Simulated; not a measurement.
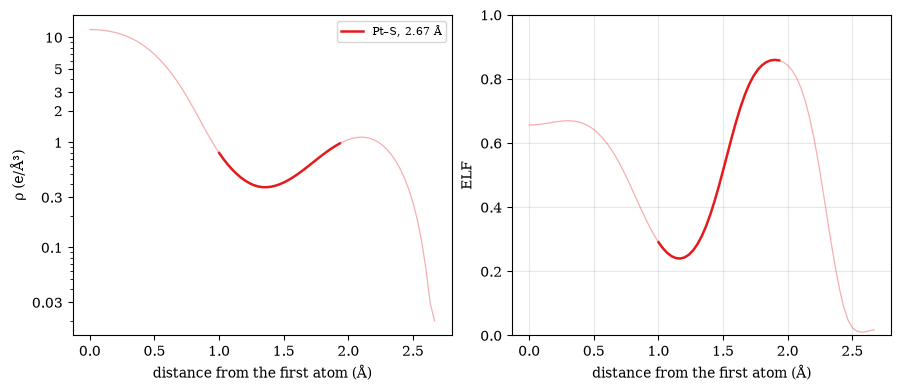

Figure 1: PtS. Valence charge density (pseudo) and electron localisation function along straight lines between neighbouring atoms. Thin, pale parts lie inside the atomic spheres.

Space group P-6m2; a generated structure, not necessarily the stable one; built by placing these elements on a known structure type; computed pressure about −13 GPa in this cell.

Computed with Kohn-Sham DFT of a periodic cell, HSE06 form with a typed share of exact exchange, built-in PAW.

Core electrons are frozen (PAW), and the valence fields are smoothed inside the atomic spheres.

Input

```
crystal:
  lattice:
    - [3.52876128, 0.0, 0.0]
    - [-1.76438064, 3.05599692, 0.0]
    - [0.0, 0.0, 3.44389618]
  atoms:
    - { symbol: Pt, position: [0.0, 0.0, 0.0] }
    - { symbol: S, position: [0.6666666667, 0.3333333333, 0.5] }
hamiltonian:
  xc: { exchange: pbe, correlation: pbe, exx: { coeff: 0.05, omega: 0.2 } }
  pseudopotentials: { kind: paw }
kpoints:
  mp_grid: { grid: [5, 5, 4] }
scf:
  occupations: { method: fermi_dirac, width: 0.05 }
output:
  forces: true
  stress: true
  eigenvalues: true
  write_density: true
  write_potential: true
  elf: true
  volumetric_format: npy
```

Below, planes, directions and counts refer to the conventional cell (a = 3.53 Å, b = 3.53 Å, c = 3.44 Å, α = 90.00°, β = 90.00°, γ = 120.00°).

What can be read from the curves?

Pt–S (2.67 Å): the density is about 0.38 e/Å³ at the midpoint; the ELF peaks at about 0.85 in the valence shell of S, 0.8 Å from its nucleus, and drops to about 0.25 between the two atoms.

Cost: a run of the calculation behind this (2 atoms in its input) took 16 s (wall time) on 2 threads of Intel Xeon Platinum 8375C (Ice Lake), with a peak memory of 0.79 GiB. The command was `dft run input.yaml --threads 2 --pin off --max-ram 5632MiB --backend cpu --events-out ev --progress --plain --runs-dir out`. The host was shared, so the time is rough. The program was a development build.
